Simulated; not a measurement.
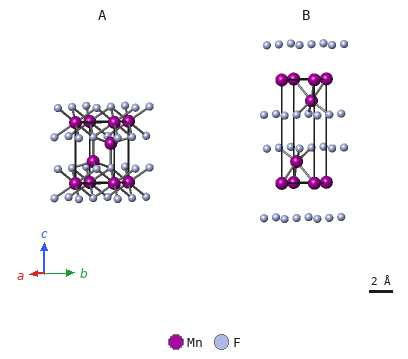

Two geometries of crystalline Mn₃F₂ (built on the A-type sesquioxide_164 type) (coarse preliminary run), drawn at one scale. One is the start of a relaxation, the other its converged end. Style: ball-and-stick. Shown: the cell of the calculation, from a free direction.

These are results of DFT PBE, scalar-relativistic, plane waves, PAW, not measurements. (plane-wave cutoff 420 eV; k-point mesh 6 × 6 × 4; occupations gaussian; smearing width 0.1 eV; collinear spin; cell and atoms relaxed; force threshold 0.04 eV/Å; at most 70 steps)

Q: Which one is relaxed?

A: Structure B is the relaxed one. Case: anti-A-type sesquioxide type (P-3m1, No. 164). The largest moves relative to the cell, 1.37 Å, are those of Mn atoms. By element the largest moves are Mn 1.37 Å, F 0.87 Å. The drawn cell changes as follows: a = b 3.524 → 2.965 Å (−15.9 %), c 5.483 → 9.294 Å (+69.5 %); the volume changes by +20.0 %. Near-neighbour distances that change, for instance: Mn–Mn 2.582 → 5.694 Å, F–Mn 2.193 → 4.211 Å, F–Mn 2.438 → 3.586 Å, Mn–Mn 2.816 → 2.581 Å. Near contacts open: F–Mn (2.19 → 4.21 Å). Among the angles between lasting bonds that change: F–Mn–F 112.3° → 89.7°, Mn–F–Mn 112.3° → 89.7°. The space group stays P-3m1 (No. 164). Over 31 accepted moves (37 points after the start) the energy falls by 1065 meV per atom. The largest force component goes from 0.73 to 0.0012 eV/Å. The pressure goes from 22.16 to 0.05 GPa. The line search rejected the trial step at point 20 of the run, counted from 0. The SCF was repeated 5 times at an unchanged geometry on a basis and grid sized afresh for the cell, which shifted the energy by 62.3 meV per atom at most. The program noted that the starting moments weren't kept. The run may lie on a higher electronic state than the lowest, so the end point isn't shown to be the ground-state structure.

Time and hardware: the PBE cell relaxation behind this (5 atoms in its input) took 12 min of wall time on one thread of Arm Neoverse V1, with a peak memory of 0.63 GiB. Command: `dft run input.yaml --threads 1 --pin off --max-ram 2560MiB --backend cpu --events-out ev --progress --plain --runs-dir out`. The host was shared with other jobs. The program was a development build.
